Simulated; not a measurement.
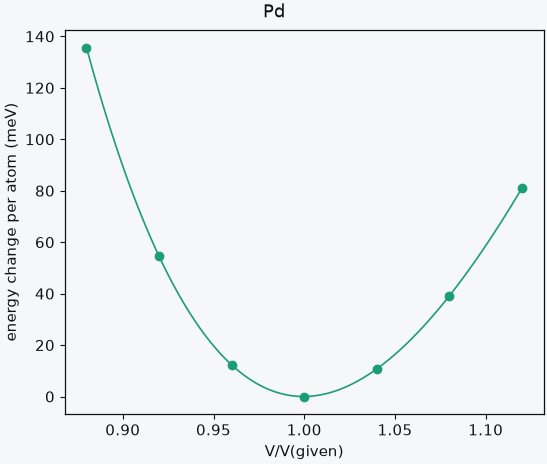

Plotted: energy change per atom against V/V(given) for Pd, space group Im-3m (No. 229).

Cell as given: a = 2.744 Å, b = 2.744 Å, c = 2.744 Å, α = 109.47°, β = 109.47°, γ = 109.47°; 1 atom.

Calculation: plane-wave DFT, scalar-relativistic PAW made under PBE with cores redone for the functional, no dispersion; the given relaxed cell is scaled uniformly, energy at zero smearing counts from the unscaled cell, pressure at the given Fermi-Dirac smearing is positive in compression. Level: RPBE, spin-polarised. The state reached is without moments.

| setting | value |
| --- | --- |
| wave cutoff | 420 eV |
| smearing width | 0.05 eV |
| k mesh | 16×16×16 |

V(given) is 15.91 Å³/atom.

This calculation gives: equilibrium volume 15.91 Å³/atom and bulk modulus 144 GPa.

Now the level changes from RPBE to LDA, each curve being scaled from that level's own relaxed cell. Predict the effect.

The equilibrium volume falls from 15.91 to 14.27 Å³/atom (−10 %) and the bulk modulus rises from 144 to 221 GPa (+53 %). As usual, the local density approximation binds more tightly than this gradient-corrected functional.

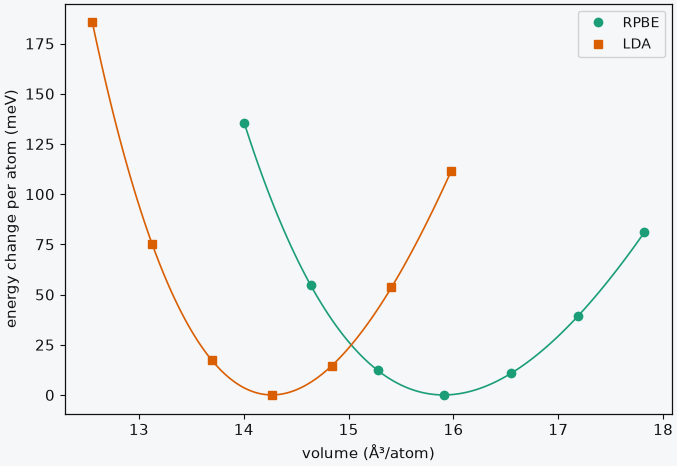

The two results together.

For both, limits of the calculation: search for a lower magnetic state is off.

V0 and the bulk modulus come from third-order Birch–Murnaghan fits.

Run times: 14 timed runs behind this needed 2.5 to 5.3 s of wall time each (median 3.6 s), on 2 threads (processor not recorded). The program was a development build.
